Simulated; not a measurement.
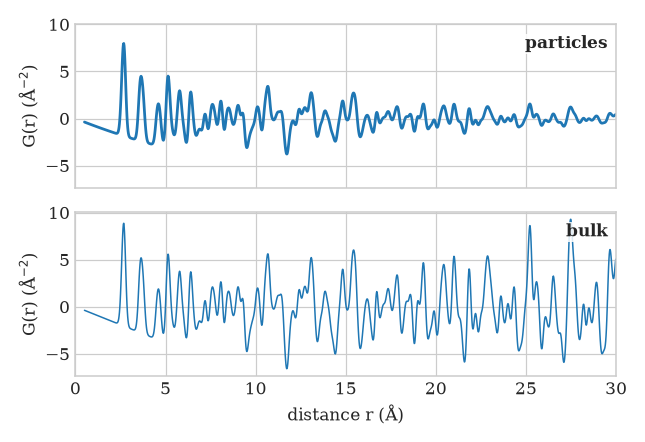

Simulated X-ray pair distribution function, G(r) = R(r)/r − 4πρ₀r, summed over the atomic distances of the structure with each pair weighted by the product of the atomic numbers (X-ray weights at Q = 0); every distance is a Gaussian of σ = 0.10 Å, for spherical particles of Pt with the bulk structure: the bulk G(r) is multiplied by the envelope of a sphere of diameter D, 1 − 3r/2D + r³/2D³, with no surface relaxation. The number density is 0.0611 atoms per Å³. Structure used: the end point of a relaxation with DFT, r2SCAN, plane waves (500 eV) with PAW, scalar-relativistic; the starting structure was generated, so it need not be a known form of this composition.

### Estimate the particle diameter.

About 40 Å: the amplitude is half of the bulk value at r ≈ 13.9 Å.

### Roughly how many atoms does one particle hold?

About 2000 (number density 0.0611 Å⁻³ times πD³/6).

Cost: a run of the r2SCAN relaxation behind this (2 atoms in its input) took 15 min of wall time on 2 threads of Arm Neoverse V1, with a peak memory of 0.86 GiB. The host was shared with other jobs. The program was a development build.
